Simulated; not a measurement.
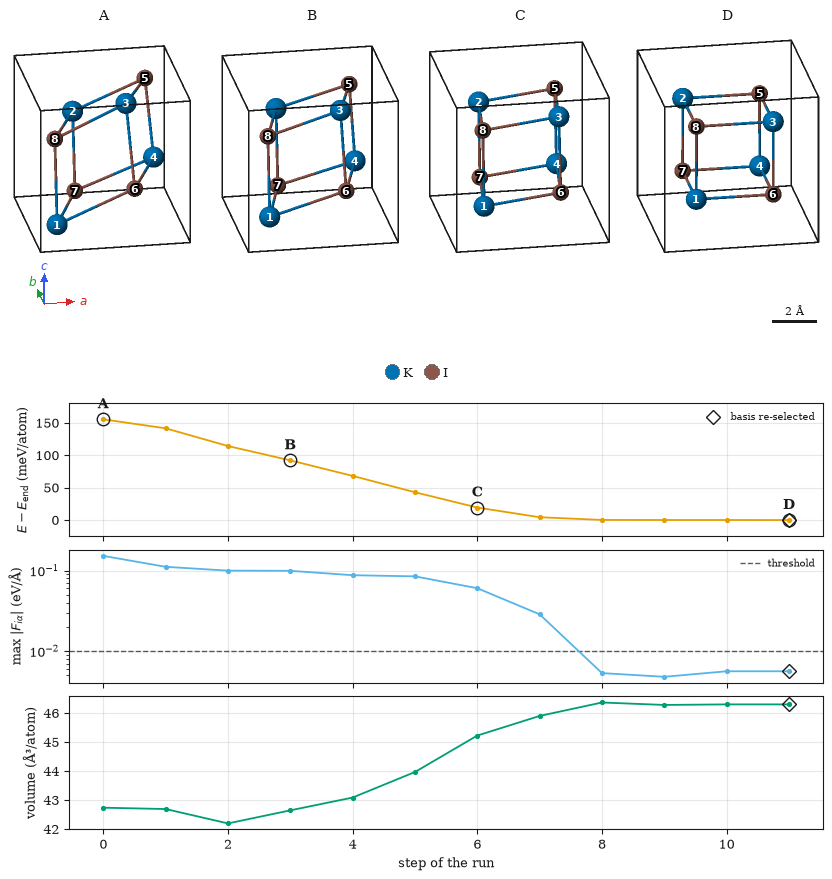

Frames of a relaxation of crystalline KI (built on the FeSi (B20)_198 type), marked on the history of the run. A ball-and-stick model of the cell of the calculation, seen from a free direction.

Case: FeSi (B20) type (P2_13, No. 198).

Level of theory: DFT PBE, scalar-relativistic, plane waves, PAW.

Input
```yaml
crystal:
  lattice:
    - [6.9926455064, 0.0, 0.0]
    - [0.0, 6.9926455064, 0.0]
    - [0.0, 0.0, 6.9926455064]
  atoms:
    - { symbol: K, position: [0.134, 0.134, 0.134] }
    - { symbol: K, position: [0.366, 0.866, 0.634] }
    - { symbol: K, position: [0.634, 0.366, 0.866] }
    - { symbol: K, position: [0.866, 0.634, 0.366] }
    - { symbol: I, position: [0.8445, 0.8445, 0.8445] }
    - { symbol: I, position: [0.6555, 0.1555, 0.3445] }
    - { symbol: I, position: [0.3445, 0.6555, 0.1555] }
    - { symbol: I, position: [0.1555, 0.3445, 0.6555] }
basis:
  ecutwfc: 420
kpoints:
  mp_grid: { grid: [4, 4, 4] }
hamiltonian:
  xc: pbe
scf:
  occupations: { method: gaussian, width: 0.02 }
output:
  forces: true
  stress: true
  eigenvalues: true
relax:
  adjacent_minimum: "off"
  f_tol: 0.01
  max_steps: 80
  cell: { stress_tol: 0.05 }
```

Launched with:
```bash
dft run input.yaml --threads 1 --pin off --max-ram 2560MiB --backend cpu --events-out ev --progress --plain --runs-dir out
```

Q: What happens along the run?

A: The largest moves relative to the cell, 1.44 Å, are those of K1, K2, K3 and K4. K1 goes along [1 1 1]. Largest moves by element: K 1.44 Å, I 1.18 Å. The volume changes by +8.3 %, with a = b = c 6.993 → 7.182 Å (+2.7 %). Near-neighbour distances that change, for instance: K1–I5 3.506 → 6.228 Å, K1–I6 3.935 → 3.596 Å, K1–I6 (another image) 3.659 → 3.586 Å. Near contacts open: K1–I5 (3.51 → 6.23 Å), K2–I6 (3.51 → 6.23 Å), K3–I7 (3.51 → 6.23 Å), K4–I8 (3.51 → 6.23 Å). Bond angles that change, for instance: K1–I7–K1 134.1° → 179.8°, I5–K2–I5 134.1° → 179.8°, K1–I7–K2 115.0° → 90.0°. The space group, which depends on the tolerance, stays P2_13 (No. 198). Over 10 accepted moves (11 points after the start) the energy falls by 156 meV per atom. Largest force component: 0.15 eV/Å at the start, 0.0056 eV/Å at the end. The pressure goes from −0.02 to 0.00 GPa. At 1 point the geometry stayed and the basis and grid were re-selected for the new cell (energy shift of 0.1 meV per atom at most each time). Energy changes below include the shifts from bases selected anew. From step 0 to 3: K atoms move most (0.45 Å), volume −0.2 %, energy −63.4 meV per atom. From step 3 to 6: K atoms move most (0.59 Å), volume +6.0 %, energy −72.9 meV per atom. From step 6 to 11: K atoms move most (0.39 Å), volume +2.4 %, energy −19.4 meV per atom.

| step | E − E(0), meV/atom | largest force component, eV/Å | pressure, GPa | volume, Å³/atom | note |
| --- | --- | --- | --- | --- | --- |
| 0 | 0.00 | 0.1520 | -0.02 | 42.740 |  |
| 1 | -13.88 | 0.1112 | -0.05 | 42.694 |  |
| 2 | -41.24 | 0.0997 | 0.21 | 42.198 |  |
| 3 | -63.39 | 0.0992 | 0.20 | 42.649 |  |
| 4 | -87.38 | 0.0875 | 0.27 | 43.090 |  |
| 5 | -112.60 | 0.0847 | 0.24 | 43.971 |  |
| 6 | -136.24 | 0.0603 | 0.11 | 45.227 |  |
| 7 | -151.15 | 0.0286 | 0.07 | 45.903 |  |
| 8 | -155.35 | 0.0053 | -0.01 | 46.367 |  |
| 9 | -155.46 | 0.0048 | 0.01 | 46.282 |  |
| 10 | -155.46 | 0.0056 | 0.01 | 46.302 |  |
| 11 | -155.59 | 0.0056 | 0.00 | 46.302 | same geometry, new basis |

Timing: the PBE cell relaxation behind this (8 atoms in its input) took 5.4 min of wall time on one thread of Intel Xeon Platinum 8259CL (Skylake/Cascade Lake), with a peak memory of 0.66 GiB. The host was shared with other jobs. The program was a development build.
